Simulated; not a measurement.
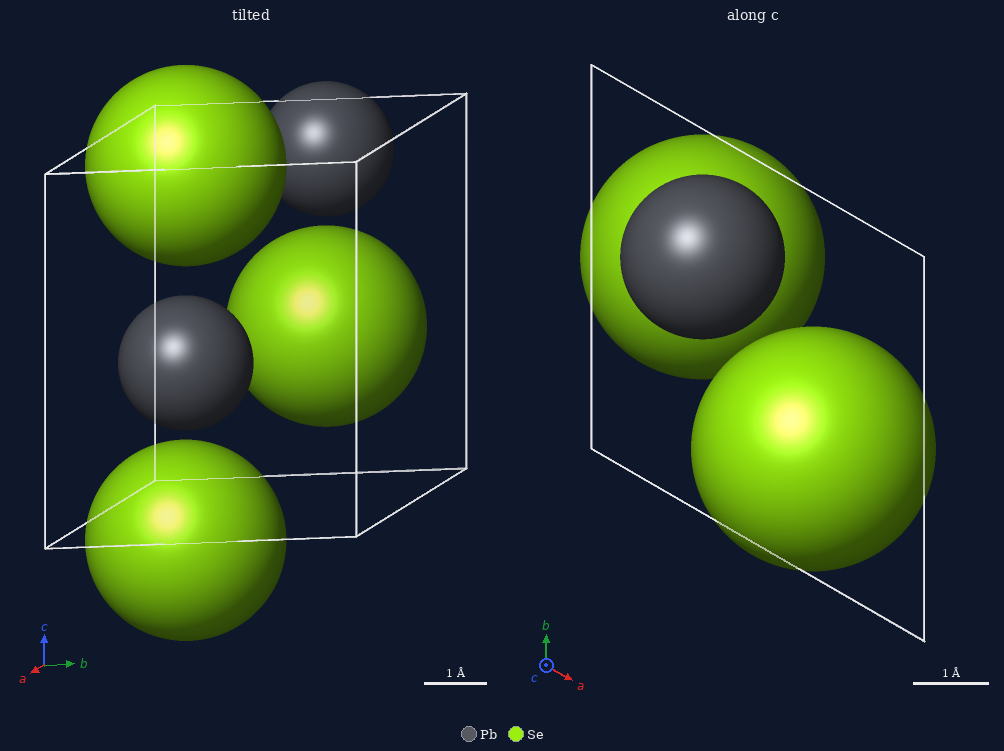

The figure gives a space-filling picture of the atoms, viewed slightly off an axis and along the c axis. The frame is the conventional unit cell; atoms at its boundary are shown with their periodic copies.

PbSe, space group P6_3mc (No. 186), a = 5.174 Å, b = 5.174 Å, c = 6.308 Å, α = 90.00°, β = 90.00°, γ = 120.00°. Its origin is a structure type filled with these elements by a generator (whether the compound takes this form wasn't checked). The cell was then strained or its atoms displaced on purpose. It was the input of a calculation with the program.

This one geometry was computed with an electronic-structure code (DFT, plane waves, PAW) at three levels of theory: r2SCAN, PBE and HSE06. It was relaxed with r2SCAN and then strained.

Q: How does the band gap change with the level of theory?

A: PBE: a gap of 1.28 eV, direct; r2SCAN: a gap of 1.59 eV, direct; HSE06: a gap of 1.77 eV, direct.

Q: Collect the results in a table.

A:
| level | cutoff (eV) | k-mesh of the run's cell | gap (eV) | pressure (GPa) |
| --- | --- | --- | --- | --- |
| r2SCAN | 500 | 6×6×4 | 1.59 | -0.3 |
| PBE | 420 | 6×6×4 | 1.28 | 0.5 |
| HSE06 | 420 | 6×6×4 | 1.77 | -0.3 |

Gaps are taken on the k-mesh, the band path or extra points of each run.

Wall-clock times with 4 atoms in the input: PBE single point, 7.3 s; r2SCAN single point, 12 s; HSE06 single point, 7.4 min. They ran on 4 threads of Intel Xeon at 2.5 GHz (Skylake/Cascade Lake). Each time covers all that its run computed. The hosts were shared, so the times are rough. The program was a development build.
